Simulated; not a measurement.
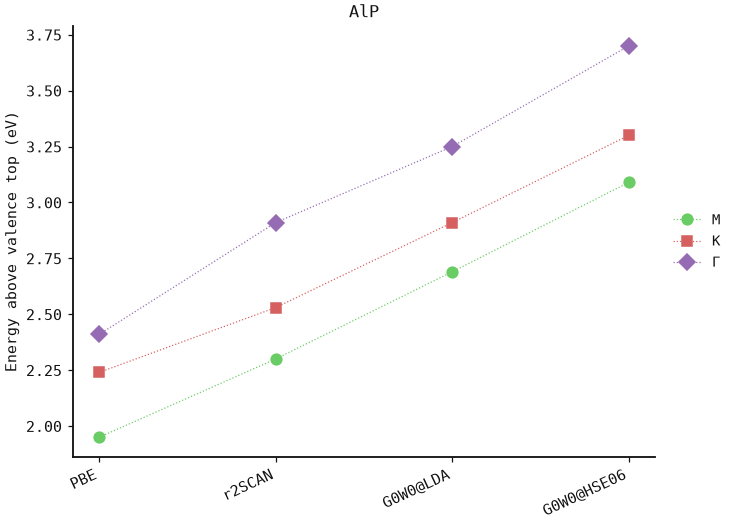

Lowest conduction level at each named k point, counted from the valence-band top at Γ, by several methods on one cell of wurtzite AlP, space group P6_3mc, 4 atoms in the cell, relaxed with r2SCAN; a = 3.867 Å, c = 6.352 Å (hexagonal axes). All runs are without spin-orbit coupling and carry no moments.

### How do the methods rank at M?

From low to high: PBE 1.95, r2SCAN 2.30, G0W0@LDA 2.69, G0W0@HSE06 3.09 eV.

### Do the methods agree on which of these conduction levels is lowest?

Yes: all put it at M.

| method | program | M (eV) | K (eV) | Γ (eV) |
| --- | --- | --- | --- | --- |
| PBE | unnamed code | 1.95 | 2.24 | 2.41 |
| r2SCAN | unnamed code | 2.30 | 2.53 | 2.91 |
| G0W0@LDA | unnamed code | 2.69 | 2.91 | 3.25 |
| G0W0@HSE06 | unnamed code | 3.09 | 3.30 | 3.70 |

Settings. PBE: built-in PAW set, 12×12×4 k mesh, 420 eV cutoff, Fermi-Dirac smearing of 0.02 eV. r2SCAN: built-in PAW set, 12×12×4 k mesh, 500 eV cutoff, fixed occupations. G0W0@LDA: LDA, built-in PAW set, 6×6×2 k mesh, 420 eV cutoff, fixed occupations, G0W0 with empty bands 309, screening cutoff 140 eV and frequency treatment contour deformation. G0W0@HSE06: HSE06, built-in PAW set, 6×6×2 k mesh, 420 eV cutoff, fixed occupations, G0W0 with empty bands 309, screening cutoff 140 eV and frequency treatment contour deformation.

These are four of the 7 methods that were run on this cell. The usual form of AlP is zincblende. r2SCAN, G0W0@LDA and G0W0@HSE06: the PAW data sets were made with another functional. LDA, GGA and most meta-GGA functionals understate gaps. G0W0@LDA: the k mesh is coarse, so the values aren't converged. G0W0@HSE06: the k mesh is coarse, so the values aren't converged, least of all with exact exchange. The GW values are at finite bands, cutoffs and mesh, short of the basis limit.

Time and hardware: 4 timed runs behind this (inputs of 4 atoms) took 3.5 s to 3.3 min of wall time each, on 2 to 4 threads of Intel Xeon Platinum 8488C (Sapphire Rapids) or Intel Xeon at 2.7 GHz. Among them: PBE single point, 3.5 s on 4 threads; r2SCAN single point, 6.7 s on 4 threads. Launch command of the longest: `dft run input.yaml --threads 2 --pin off --max-ram 3686MiB --backend cpu --events-out ev --progress --plain --runs-dir out`. This isn't a like-for-like benchmark. The hosts were shared with other jobs. The program was a development build.
